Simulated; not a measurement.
**WSi₂: geometry relaxation (part 1 of 2)**

System: WSi₂ (6 atoms in the cell).
Method: DFT PBE, scalar-relativistic, plane waves, PAW, no spin polarisation.

The structure was made by a generator; it need not be a known phase. It belongs to a series of runs on one base structure; here: random cell with space group I4_1md (No. 109).

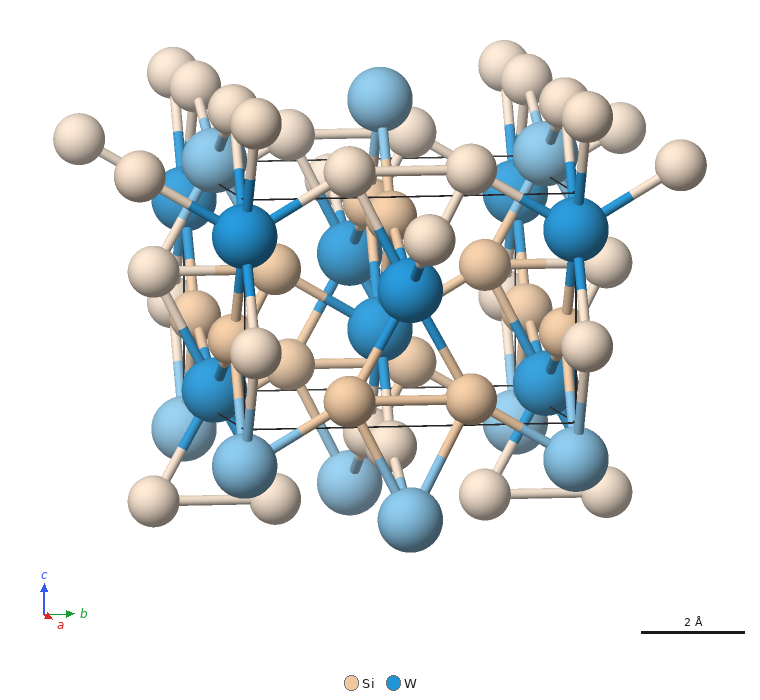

The input geometry (ball-and-stick view of the cell 2 times as large as that of the calculation, set on its symmetry axes, seen slightly off an axis; neighbours outside the cell are drawn fainter).

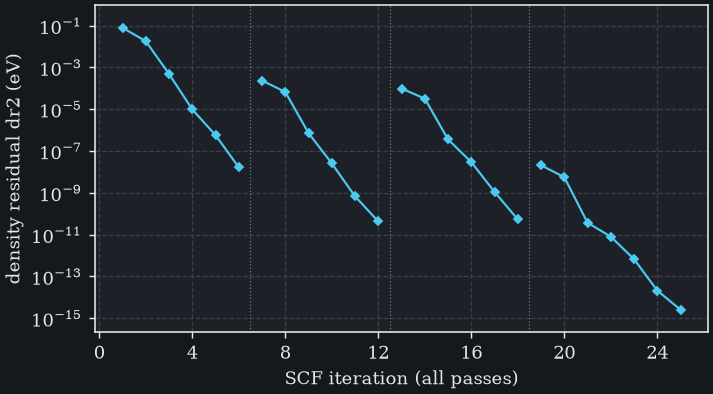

Convergence of the self-consistent field: density residual dr2 against the SCF iteration. The dotted lines part the SCF passes of the relaxation: geometry steps, rejected trials and re-solves on a re-selected basis. The passes take 6, 6, 6 and 7 iterations.

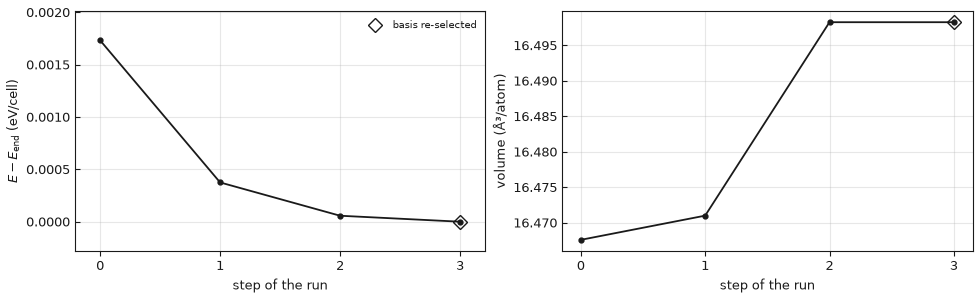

Progress of the relaxation, step by step (the first geometry is step 0 here and step 1 in the log). The largest moves relative to the cell, 0.007 Å, are those of Si1, Si2, Si3 and Si4. Largest moves by element: Si 0.007 Å, W 0.001 Å. Cell: a = b 6.604 → 6.612 Å (+0.1 %), c 4.532 → 4.528 Å (−0.1 %). Volume +0.2 %. Among the contacts that change: Si1–Si2 2.422 → 2.439 Å. The space group stays I4_1md (No. 109). The energy falls by 1.7 meV per cell of the calculation in 2 geometry steps. Largest force component: 0.11 eV/Å at the start, 0.0046 eV/Å at the end. The pressure goes from 0.09 to −0.04 GPa. A last SCF at the same geometry on a re-selected plane-wave basis shifts the energy by −0.1 meV per cell of the calculation. (Atoms are counted from 1 in the order of the input.)

These pictures come from the run below.

**Input**
```yaml
crystal:
  lattice:
    - [-3.3018168119, 3.3018168119, 2.2657674865]
    - [3.3018168119, -3.3018168119, 2.2657674865]
    - [3.3018168119, 3.3018168119, -2.2657674865]
  atoms:
    - { symbol: Si, position: [0.6377486178, 0.8211309205, 0.1833823028] }
    - { symbol: Si, position: [0.6377486178, 0.454366315, 0.8166176972] }
    - { symbol: Si, position: [0.5711309205, 0.8877486178, 0.6833823028] }
    - { symbol: Si, position: [0.204366315, 0.8877486178, 0.3166176972] }
    - { symbol: W, position: [0.1581039455, 0.1581039455, 0.0] }
    - { symbol: W, position: [0.9081039455, 0.4081039455, 0.5] }
basis:
  ecutwfc: 420
kpoints:
  mp_grid: { grid: [6, 6, 6] }
hamiltonian:
  xc: pbe
scf:
  occupations: { method: gaussian, width: 0.1 }
  lower_state_search: "off"
output:
  forces: true
  stress: true
  eigenvalues: true
relax:
  adjacent_minimum: "off"
  f_tol: 0.04
  max_steps: 70
  cell: { stress_tol: 0.4 }
```

Command:
```bash
dft run input.yaml --threads 1 --pin off --max-ram 2560MiB --backend cpu --events-out ev --progress --plain --runs-dir out
```

**Log**
```
Engine: dft, x86_64-unknown-linux-gnu
Pseudopotentials: kind: paw
Pseudopotential: Si, paw, valence charge 4, recommended cutoff 420 eV (normal), Si.paw
Pseudopotential: W, paw, valence charge 14, recommended cutoff 420 eV (normal), W.paw
Functional definition: PBE
  parameter kappa = 0.804
  parameter beta = 0.06672455060314922
  exchange = pbe_x(kappa = kappa, mu = beta*pi^2/3)
  correlation = pbe_c(beta = beta)
Crystal: 6 atoms, lattice volume = 98.806 Å³
Basis set: ecut = 420 eV, 1943 PW (Γ), exchange–correlation on 72×72×72 points (8 copies of the dense FFT grid, shifted against one another)
Bands: 28, of which v1, the nominal top of the filled ones, is band 22 counted from 1 (21 counted from 0)
Symmetry: 8 space group operations
Space group: I41md (ITA 109), of the structure as read, at distance tolerance 4.6e-5 Å
k-points: 30 of 216 (time reversal used)
Non-local potential: Si, projectors of the file, l = 0: 2, l = 1: 2, l = 2: 2
Non-local potential: W, projectors of the file, l = 0: 3, l = 1: 2, l = 2: 2, l = 3: 1
PAW form: soft (Blöchl's): semilocal exchange-correlation on the pseudo side does not see the compensation charge
PAW one-centre angular grid: Si, 110 points (default); XC on 64 Gauss nodes
PAW one-centre angular grid: W, 590 points (default); XC on 64 Gauss nodes
Initial density: superposition of atomic densities (neutral atoms: chi_scale 0, normalization atom), corrected by the library's trained network
Initial wavefunctions: pseudopotential atomic-orbital guess
Functional: x = pbe(κ = 0.804, μ = 0.2195149727645171), c = pbe(β = 0.06672455060314922)
SCF iter   1: F=—  HF=-23310.053657 eV  |F-HF|=—  |Δ(HF+E_count)|=         —  Δρ=7.88e-3  dr2=7.85e-2  ethr=1.77e-3  ⟨swp⟩=6.0  Hψ=4015  notcnv=0
preconditioner: auto → Kerker (q_TF=auto, 2.384 Å⁻¹)  [metal: Δε(μ)=0.089 eV  Ē_g=6.227 eV  σ=0.100 eV  W_gap=0.42  n_scr=16 (ndim 8)  ℏωp=19.8 eV  f_vac=0.000  D(μ)=1.44/eV (n_scr^D=4)]
SCF iter   2: F=—  HF=-23310.042414 eV  |F-HF|=—  |Δ(HF+E_count)|=   1.12e-2  Δρ=3.86e-3  dr2=1.80e-2  ethr=1.78e-4  ⟨swp⟩=1.0  Hψ=1080  notcnv=0
SCF iter   3: F=—  HF=-23310.039219 eV  |F-HF|=—  |Δ(HF+E_count)|=   3.19e-3  Δρ=6.30e-4  dr2=4.86e-4  ethr=4.10e-5  ⟨swp⟩=2.6  Hψ=1171  notcnv=0
SCF iter   4: F=—  HF=-23310.039145 eV  |F-HF|=—  |Δ(HF+E_count)|=   7.45e-5  Δρ=1.04e-4  dr2=9.77e-6  ethr=1.10e-6  ⟨swp⟩=2.1  Hψ=1207  notcnv=0
SCF iter   5: F=—  HF=-23310.039125 eV  |F-HF|=—  |Δ(HF+E_count)|=   1.98e-5  Δρ=2.40e-5  dr2=5.73e-7  ethr=2.22e-8  ⟨swp⟩=2.6  Hψ=1305  notcnv=0
SCF iter   6: F=-23310.039125 eV  HF=-23310.039125 eV  |F-HF|=1.98e-9  |Δ(HF+E_count)|=   5.14e-8  Δρ=4.09e-6  dr2=1.66e-8  ethr=2.27e-10  ⟨swp⟩=9.2  Hψ=3813  notcnv=0
SCF 1 converged in 6 iterations: F = -23310.039125 eV  dr2 = 1.66e-8
  greatest PAW one-centre occupation: 0.999 electrons in one spin orbital (limit 2), on the W atom at site 5 (counted from 0), in its partial waves of l = 0
relax step   1: F+E_penalty+E_count = -23310.03912517 eV  Δ(F+E_penalty+E_count) = +0.000e0 eV  max|allowed force component| = 1.140e-1 eV/Å  Δτ_max = 0.0000 Å  P = +0.092 GPa  Ω = 98.806 Å³  (6 SCF iters, dr2 threshold 1.00e-7 eV, accepted)
Crystal: 6 atoms, lattice volume = 98.826 Å³
Initial density: handed on by an earlier stage of this run
Initial wavefunctions: those handed on with the density
iter 1 solved again at ethr=5.02e-7 eV; its pass at ethr=3.10e-3 eV (dr2=2.21e-4 eV) is discarded
SCF iter   1: F=—  HF=-23310.040563 eV  |F-HF|=—  |Δ(HF+E_count)|=         —  Δρ=3.99e-4  dr2=2.34e-4  ethr=5.02e-7  ⟨swp⟩=3.2  Hψ=4281  notcnv=0
preconditioner: auto → Kerker (q_TF=auto, 2.384 Å⁻¹)  [metal: Δε(μ)=0.056 eV  Ē_g=6.244 eV  σ=0.100 eV  W_gap=0.31  n_scr=16 (ndim 8)  ℏωp=19.8 eV  f_vac=0.000  D(μ)=1.65/eV (n_scr^D=12)]
SCF iter   2: F=—  HF=-23310.040500 eV  |F-HF|=—  |Δ(HF+E_count)|=   6.27e-5  Δρ=2.26e-4  dr2=6.69e-5  ethr=5.02e-7  ⟨swp⟩=1.0  Hψ=841  notcnv=0
SCF iter   3: F=—  HF=-23310.040482 eV  |F-HF|=—  |Δ(HF+E_count)|=   1.84e-5  Δρ=2.83e-5  dr2=7.17e-7  ethr=1.52e-7  ⟨swp⟩=2.2  Hψ=1208  notcnv=0
iter 4 did not close the SCF: its close was put off for the readings that it lacked (scf_convergence_deferred on its scf_iter line)
SCF iter   4: F=-23310.040482 eV  HF=-23310.040482 eV  |F-HF|=8.13e-9  |Δ(HF+E_count)|=   1.16e-7  Δρ=5.21e-6  dr2=2.56e-8  ethr=1.63e-9  ⟨swp⟩=2.0  Hψ=1261  notcnv=0
iter 5 did not close the SCF: its close was put off for the readings that it lacked (scf_convergence_deferred on its scf_iter line)
SCF iter   5: F=-23310.040482 eV  HF=-23310.040482 eV  |F-HF|=1.38e-10  |Δ(HF+E_count)|=  8.55e-10  Δρ=8.40e-7  dr2=6.77e-10  ethr=5.81e-11  ⟨swp⟩=2.4  Hψ=1452  notcnv=0
SCF iter   6: F=-23310.040482 eV  HF=-23310.040482 eV  |F-HF|=2.18e-11  |Δ(HF+E_count)|=  5.82e-11  Δρ=1.76e-7  dr2=4.26e-11  ethr=1.54e-12  ⟨swp⟩=1.0  Hψ=2402  notcnv=0
SCF 2 converged in 6 iterations: F = -23310.040482 eV  dr2 = 4.26e-11
relax step   2: F+E_penalty+E_count = -23310.04048194 eV  Δ(F+E_penalty+E_count) = -1.357e-3 eV  max|allowed force component| = 4.225e-2 eV/Å  Δτ_max = 0.0041 Å  P = +0.139 GPa  Ω = 98.826 Å³  energy of the carried Pulay correction = -4.836e-6 eV  (6 SCF iters, dr2 threshold 6.00e-7 eV, accepted)
Crystal: 6 atoms, lattice volume = 98.990 Å³
Basis set: ecut = 420 eV, 1951 PW (Γ), exchange–correlation on 72×72×72 points (8 copies of the dense FFT grid, shifted against one another)
iter 1 solved again at ethr=2.04e-7 eV; its pass at ethr=3.10e-3 eV (dr2=8.97e-5 eV) is discarded
SCF iter   1: F=—  HF=-23310.040849 eV  |F-HF|=—  |Δ(HF+E_count)|=         —  Δρ=2.93e-4  dr2=9.73e-5  ethr=2.04e-7  ⟨swp⟩=2.1  Hψ=4248  notcnv=0
preconditioner: auto → Kerker (q_TF=auto, 2.383 Å⁻¹)  [metal: Δε(μ)=0.055 eV  Ē_g=6.234 eV  σ=0.100 eV  W_gap=0.30  n_scr=16 (ndim 8)  ℏωp=19.7 eV  f_vac=0.000  D(μ)=1.66/eV (n_scr^D=12)]
SCF iter   2: F=—  HF=-23310.040810 eV  |F-HF|=—  |Δ(HF+E_count)|=   3.90e-5  Δρ=1.75e-4  dr2=3.21e-5  ethr=2.04e-7  ⟨swp⟩=1.0  Hψ=840  notcnv=0
SCF iter   3: F=—  HF=-23310.040800 eV  |F-HF|=—  |Δ(HF+E_count)|=   9.23e-6  Δρ=1.75e-5  dr2=3.57e-7  ethr=7.30e-8  ⟨swp⟩=2.0  Hψ=1166  notcnv=0
iter 4 did not close the SCF: its close was put off for the readings that it lacked (scf_convergence_deferred on its scf_iter line)
SCF iter   4: F=-23310.040800 eV  HF=-23310.040800 eV  |F-HF|=9.98e-9  |Δ(HF+E_count)|=   9.81e-8  Δρ=4.80e-6  dr2=2.93e-8  ethr=8.11e-10  ⟨swp⟩=2.0  Hψ=1251  notcnv=0
iter 5 did not close the SCF: its close was put off for the readings that it lacked (scf_convergence_deferred on its scf_iter line)
SCF iter   5: F=-23310.040800 eV  HF=-23310.040800 eV  |F-HF|=9.82e-11  |Δ(HF+E_count)|=   4.35e-9  Δρ=9.90e-7  dr2=1.10e-9  ethr=6.67e-11  ⟨swp⟩=2.4  Hψ=1251  notcnv=0
SCF iter   6: F=-23310.040800 eV  HF=-23310.040800 eV  |F-HF|=7.28e-12  |Δ(HF+E_count)|=  2.55e-11  Δρ=2.16e-7  dr2=5.30e-11  ethr=2.50e-12  ⟨swp⟩=1.0  Hψ=2231  notcnv=0
SCF 3 converged in 6 iterations: F = -23310.040800 eV  dr2 = 5.30e-11
relax step   3: F+E_penalty+E_count = -23310.04080029 eV  Δ(F+E_penalty+E_count) = -3.183e-4 eV  max|allowed force component| = 4.615e-3 eV/Å  Δτ_max = 0.0031 Å  P = -0.043 GPa  Ω = 98.990 Å³  energy of the carried Pulay correction = -4.344e-5 eV  (6 SCF iters, dr2 threshold 1.12e-7 eV, accepted)
Initial wavefunctions: pseudopotential atomic-orbital guess (no wavefunctions were taken with the density)
iter 1 solved again at ethr=3.74e-7 eV; its pass at ethr=3.10e-3 eV (dr2=1.65e-4 eV) is discarded
```

The PBE cell relaxation behind this (6 atoms in its input) took 58 s on one thread of Intel Xeon Platinum 8259CL (Skylake/Cascade Lake), with a peak memory of 0.42 GiB. The host was shared, so the time is rough. The program was a development build.
